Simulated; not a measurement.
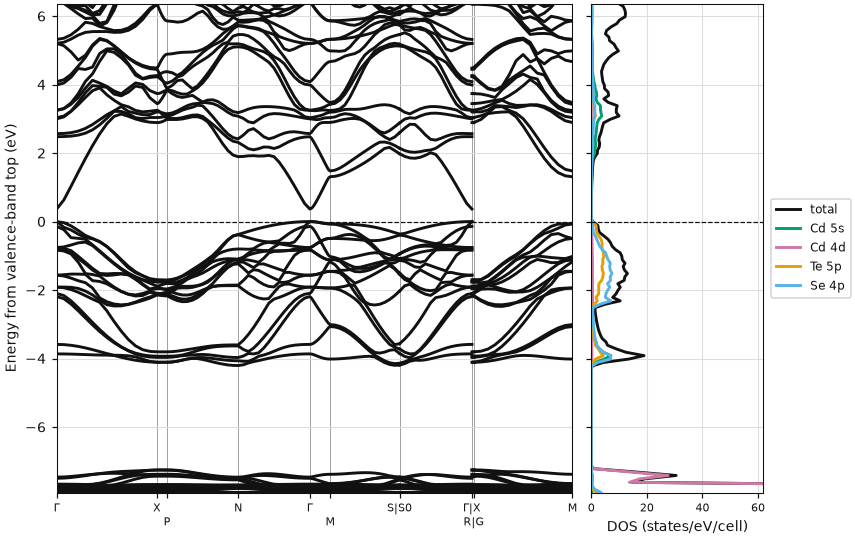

Band structure and density of states. Energies are counted from the top of the valence band. The partial curves are projected on Löwdin-orthogonalised atomic shells; they sum to less than the total at higher energies, where shells without a projector contribute.

**Which Bravais lattice do the labels of the path belong to?**

A body-centred tetragonal lattice: the path Γ–X–P–N–Γ–M–S|S0–Γ|X–R|G–M runs through the special points of its Brillouin zone.

System: Cd₅Te₂Se₃, space group I-4m2, 10 atoms in the cell.

```cif
data_structure
_symmetry_space_group_name_H-M 'I-4m2'
_symmetry_Int_Tables_number 119
_cell_length_a 4.5100
_cell_length_b 4.5100
_cell_length_c 31.7057
_cell_angle_alpha 90.000
_cell_angle_beta 90.000
_cell_angle_gamma 90.000
_cell_volume 644.90
loop_
_atom_site_label
_atom_site_type_symbol
_atom_site_symmetry_multiplicity
_atom_site_Wyckoff_symbol
_atom_site_fract_x
_atom_site_fract_y
_atom_site_fract_z
_atom_site_occupancy
Cd1 Cd 4 e 0.50000 0.50000 0.29686 1
Cd2 Cd 4 e 0.00000 0.00000 0.39103 1
Cd3 Cd 2 a 0.00000 0.00000 0.00000 1
Te1 Te 4 f 0.00000 0.50000 0.44547 1
Se1 Se 4 f 0.50000 0.00000 0.34386 1
Se2 Se 2 c 0.00000 0.50000 0.25000 1
```

Computed with an electronic-structure code: DFT PBE, scalar-relativistic, plane waves, PAW, no spin polarisation, 12×12×12 k mesh, Gaussian smearing of 0.02 eV.

**What does the band structure say about the gap?**

The bands leave a gap. The gap along this path is 0.37 eV and direct: both edges lie at Γ.

**Which states form the top of the valence band?**

By projected weight, the top eV of the valence band is Te 5p (55 %) and Se 4p (40 %).

The structure is an invented one, so it need not be a known or stable phase. Spin-orbit coupling is left out, which matters for Te.

The PBE single point behind this (10 atoms in its input) needed 19 min of wall time on 4 threads of Arm Neoverse V2, with a peak memory of 5.9 GiB. Launch command: `dft run input.yaml --threads 4 --pin off --max-ram 8192MiB --backend cpu --events-out ev --progress --plain --runs-dir out`. The host was shared, and the program was a development build.
